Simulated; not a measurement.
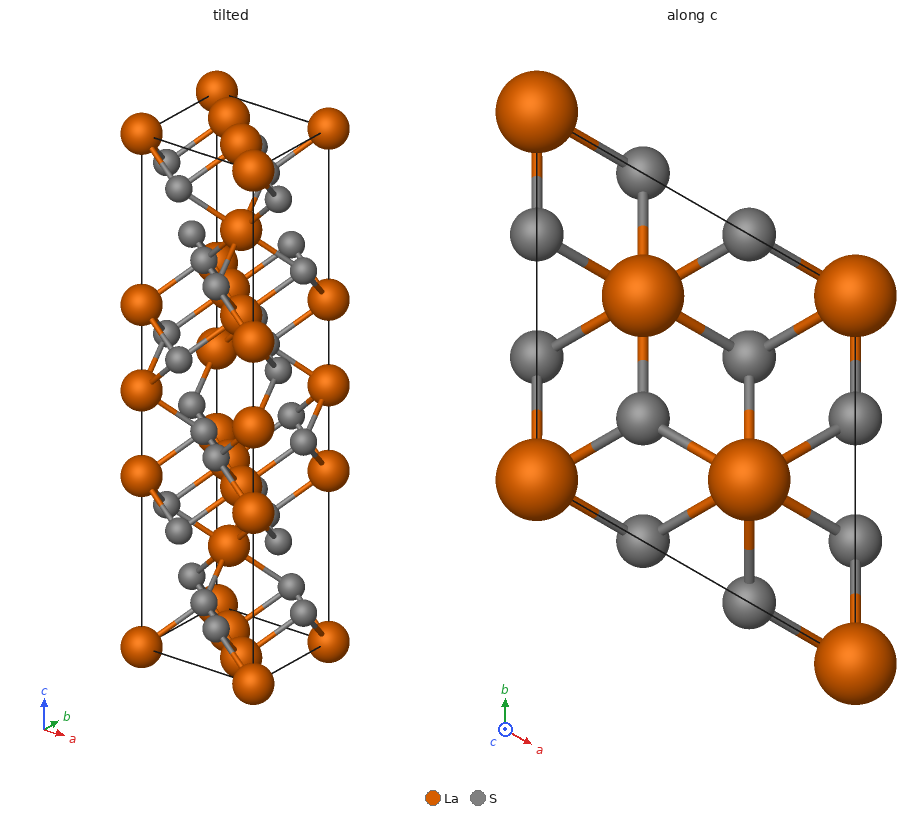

We look at a ball-and-stick model of the crystal slightly off an axis and along the c axis. The edges of the conventional unit cell are marked. Cell: a = 6.76 Å, b = 6.76 Å, c = 19.02 Å, α = 90.00°, β = 90.00°, γ = 120.00°.

What is drawn is a generated cell, made by putting these elements into a known structure type (the compound may or may not exist in this form); it hasn't been relaxed. The program was used for an electronic-structure calculation on it.

Give a description of the structure.

Answer. The structure is one of La2S3. Its lattice is rhombohedral (trigonal R), its space group R-3 (No. 148). In the cell are 12 La, 18 S, which makes 6 formula units. Each La atom is coordinated by six S in an octahedral arrangement at about 2.8 Å. S is linked to four La at about 2.8 Å. The bonds build a three-dimensional framework.

Level of theory and settings: unnamed code, DFT, PAW plane waves, PBE, wavefunction cutoff 420 eV, k-points about 0.25 Å⁻¹ apart, Fermi-Dirac smearing of 0.019 eV, no spin polarisation.

Is it conducting or gapped at this level?

Answer. A semiconductor at this level, with a gap of 1.62 eV on the k-mesh.

Give the Bader charge of each element.

Answer. La +1.69 to +1.76 e; S -1.15 e.

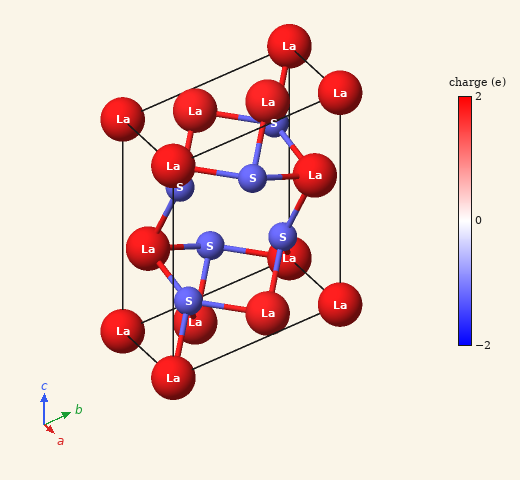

The atoms coloured by those charges. The run's cell of 10 atoms is drawn, so axes and origin can differ from the first picture.

Do the forces and the stress vanish for this geometry?

Answer. No. The largest force is 2.13 eV/Å, on La. The pressure is 16.4 GPa, so the cell would expand.

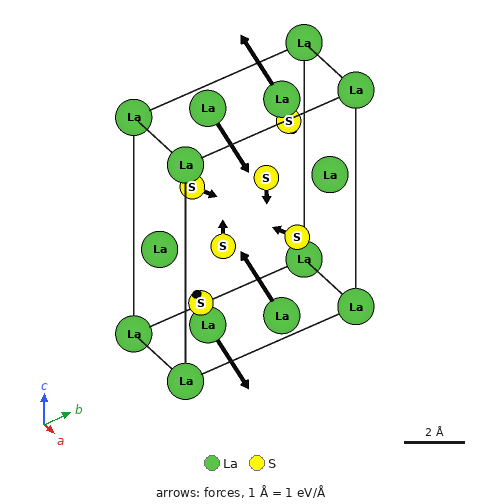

The forces as arrows. The run's cell of 10 atoms is drawn, so axes and origin can differ from the first picture.

The run behind this (10 atoms in its input) needed 1.7 min (wall time) on one thread (processor not recorded). The program was a development build.
